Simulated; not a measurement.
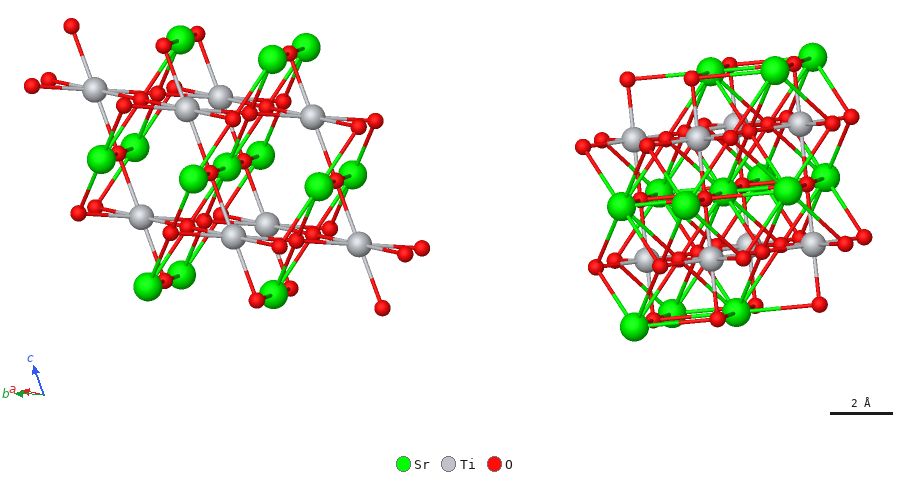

Two geometries of a crystal of SrTiO$_{3}$ (a generated structure, set up in R-3m) (coarse preliminary run), drawn at one scale. One is the start of a relaxation, the other its converged end. Style: ball-and-stick. Shown: the cell of the calculation, from a free direction.

Computed with an electronic-structure code, DFT PBE, scalar-relativistic, plane waves, PAW. Set-up: plane-wave cutoff 420 eV; k-point mesh 6 × 6 × 6; occupations gaussian; smearing width 0.1 eV; collinear spin; cell and atoms relaxed; force threshold 0.04 eV/Å; at most 70 steps.

Which of the two is the end point?

The right one is the relaxed one. The energy falls by 1341 meV per atom in 10 accepted moves (13 points after the start). All forces vanish by symmetry, so only the cell relaxes. Pressure: −5.54 GPa at the start and 0.02 GPa at the end. The SCF was repeated 3 times at an unchanged geometry on a basis and grid sized afresh for the cell, which shifted the energy by 22.6 meV per atom at most. The atoms keep their places relative to the cell (all moves are under 0.005 Å). The volume changes by −13.9 %, with a = b = c 4.403 → 3.936 Å (−10.6 %), α 68.2° → 90.0°, β 68.2° → 90.0°, γ 68.2° → 90.0°. Near-neighbour distances that change, for instance: Sr–Ti 5.032 → 3.409 Å, O–Sr 3.645 → 2.784 Å, O–Sr 2.470 → 2.783 Å, O–Ti 2.201 → 1.968 Å. New near contacts form, among them: O–Sr (3.64 → 2.78 Å). Bond angles that change, for instance: O–Ti–O 68.2° → 90.0°, O–Ti–O 111.8° → 90.0°. The space group (tolerance 0.01 Å) goes from R-3m (No. 166) to Pm-3m (No. 221). The program noted that the starting moments weren't kept. The run took 2.1 min on 1 thread of Arm Neoverse V1 (shared host), peak memory 0.41 GiB.
